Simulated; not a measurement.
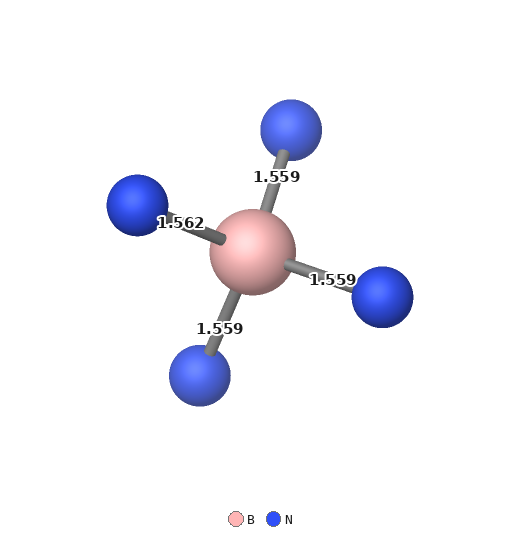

The surroundings of site B4 (at 0.667, 0.333, 0.600) in BN (P3m1), with bond lengths in Å.

The cell is taken from the geometry relaxed with the program, DFT PBEsol, scalar-relativistic, plane waves, PAW; the starting structure was generated, so it need not be a known form of this composition.

```xyz
10
Lattice="2.5461 0.0000 0.0000 -1.2730 2.2049 0.0000 0.0000 0.0000 10.4483" Properties=species:S:1:pos:R:3 pbc="T T T"
B     0.0000    0.0000   10.4396
N     0.0000    0.0000    1.5654
B     0.0000    1.4700    2.0932
N     0.0000    1.4700    3.6664
B     0.0000    0.0000    4.1897
N     0.0000    0.0000    5.7507
B     1.2730    0.7350    6.2711
N     1.2730    0.7350    7.8332
B     0.0000    1.4700    8.3532
N     0.0000    1.4700    9.9150
```

Bond valence s = exp((R0 − d)/b), R0 fitted to published crystal structures with b = 0.37 Å; R0 in Å: B3+–N 1.483.

### Calculate the bond-valence sum of B4 from the bonds drawn.

3 × 0.814 + 1 × 0.808 = 3.25 v.u., against a formal valence of 3: overbonded (bonds short for this ion) by 0.25.

### And over the whole structure?

```json
{"site": "B1", "x, y, z": "0.000, 0.000, 0.999", "formal valence": "+3", "bond-valence sum": "3.44", "difference": "0.44"}
{"site": "N1", "x, y, z": "0.000, 0.000, 0.150", "formal valence": "−3", "bond-valence sum": "3.44", "difference": "0.44"}
{"site": "B2", "x, y, z": "0.333, 0.667, 0.200", "formal valence": "+3", "bond-valence sum": "3.44", "difference": "0.44"}
{"site": "N2", "x, y, z": "0.333, 0.667, 0.351", "formal valence": "−3", "bond-valence sum": "3.44", "difference": "0.44"}
{"site": "B3", "x, y, z": "0.000, 0.000, 0.401", "formal valence": "+3", "bond-valence sum": "3.48", "difference": "0.48"}
{"site": "N3", "x, y, z": "0.000, 0.000, 0.550", "formal valence": "−3", "bond-valence sum": "3.48", "difference": "0.48"}
{"site": "B4", "x, y, z": "0.667, 0.333, 0.600", "formal valence": "+3", "bond-valence sum": "3.47", "difference": "0.47"}
{"site": "N4", "x, y, z": "0.667, 0.333, 0.750", "formal valence": "−3", "bond-valence sum": "3.47", "difference": "0.47"}
{"site": "B5", "x, y, z": "0.333, 0.667, 0.799", "formal valence": "+3", "bond-valence sum": "3.47", "difference": "0.47"}
{"site": "N5", "x, y, z": "0.333, 0.667, 0.949", "formal valence": "−3", "bond-valence sum": "3.47", "difference": "0.47"}
```

These sums include all anions within 5 Å. The global instability index (root mean square of the differences over all atoms) is 0.46 v.u.: above 0.2, which by the usual rule of thumb marks a strained structure, or a parameter that doesn't suit the bond.

Timing: a run of the PBEsol cell relaxation behind this (10 atoms in its input) took 53 s (wall time) on one thread of Arm Neoverse V2, with a peak memory of 0.34 GiB. Command: `dft run input.yaml --threads 1 --pin off --max-ram 2560MiB --backend cpu --events-out ev --progress --plain --runs-dir out`. The host was shared, so the time is rough. The program was a development build.
